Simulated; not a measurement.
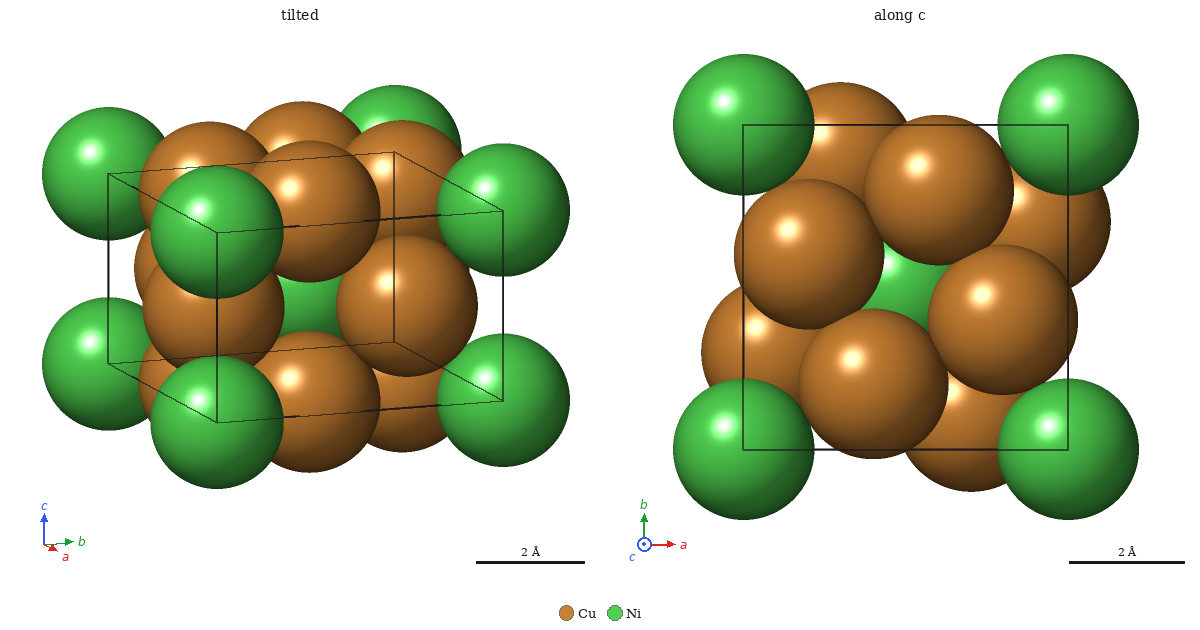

The figure gives a space-filling picture of the atoms, viewed slightly off an axis and along the c axis. Lines trace the edges of the conventional unit cell. Cell: a = 5.69 Å, b = 5.69 Å, c = 3.61 Å, α = 90.00°, β = 90.00°, γ = 90.00°.

Origin of the cell: a structure type filled with these elements by a generator (whether the compound takes this form wasn't checked). Earlier steps of the study may have refined or changed the cell and positions. The program was used for an electronic-structure calculation on it.

**Caption:**

It has the composition Cu$_{4}$Ni. Space group I4/m (No. 87), lattice body-centred tetragonal. In the cell are 8 Cu, 2 Ni, which makes 2 formula units. Cu bonds to nine Cu and three Ni in a cuboctahedral arrangement (about 2.5 Å to Cu, 2.5 Å to Ni). The coordination shell of Ni holds twelve Cu in a cuboctahedral arrangement at about 2.5 Å.

Method used: DFT PBE, scalar-relativistic, plane waves, PAW. It ran with a kinetic-energy cutoff of 420 eV, k-points about 0.17 Å⁻¹ apart, Gaussian smearing of 0.1 eV, no spin polarisation (a spin-restricted run, not always the ground state).

**What is the electronic character?**

No gap: in this calculation bands cross the Fermi level.

**How are the electrons shared out in a Bader analysis?**

Cu +0.02 e; Ni -0.06 e.

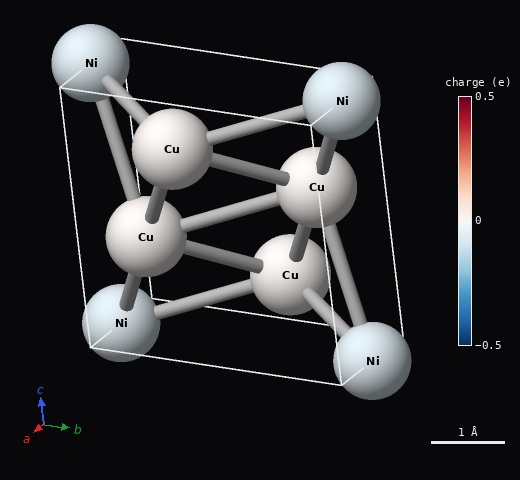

The atoms coloured by those charges. The run's cell of 5 atoms is drawn in a reduced setting, so axes and origin can differ from the first picture.

**Does the calculation find this structure at rest?**

Yes. All forces vanish to within 0.01 eV/Å. The pressure is 0.0 GPa, close to zero.

Cost: a run of the PBE single point behind this (5 atoms in its input) needed 93 s of wall time on one thread of Intel Xeon 6975P-C (Granite Rapids), with a peak memory of 1.2 GiB. Command: `dft run input.yaml --threads 1 --pin off --max-ram 2560MiB --backend cpu --events-out ev --progress --plain --runs-dir out`. The host was shared, so the time is rough. The program was a development build.
